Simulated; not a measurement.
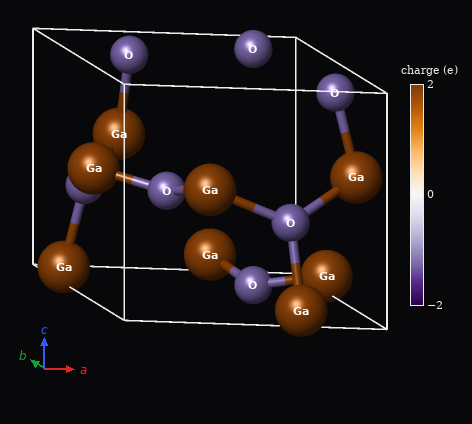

We look at a ball-and-stick model of the crystal slightly off an axis. Atoms at the boundary of the simulation cell (the box) are drawn once for each face, edge or corner they touch. The atoms of this Ga2O3 cell are coloured by their Bader charge.

Theory: DFT, PAW plane waves, PBE. Numerical settings: wavefunction cutoff 420 eV, a 6×6×5 mesh of k-points, Fermi-Dirac smearing of 0.1 eV, no spin polarisation. The pressure of the cell is 31 GPa.

Describe the charge distribution among the elements.

Most positive: Ga; most negative: O. Charges: about Ga +1.9 e; O -1.3 e.

Provenance: a generated cell, made by putting these elements into a known structure type (the compound may or may not exist in this form); not relaxed. A calculation with the program used it as input.

At this level of theory the cell isn't at rest (compressed, at 31 GPa and force components up to 2.5 eV/Å), so its distances can differ from those at equilibrium, the more so the softer the solid.

The run behind this (10 atoms in its input) took 3 min on one thread (processor not recorded). The program was a development build.
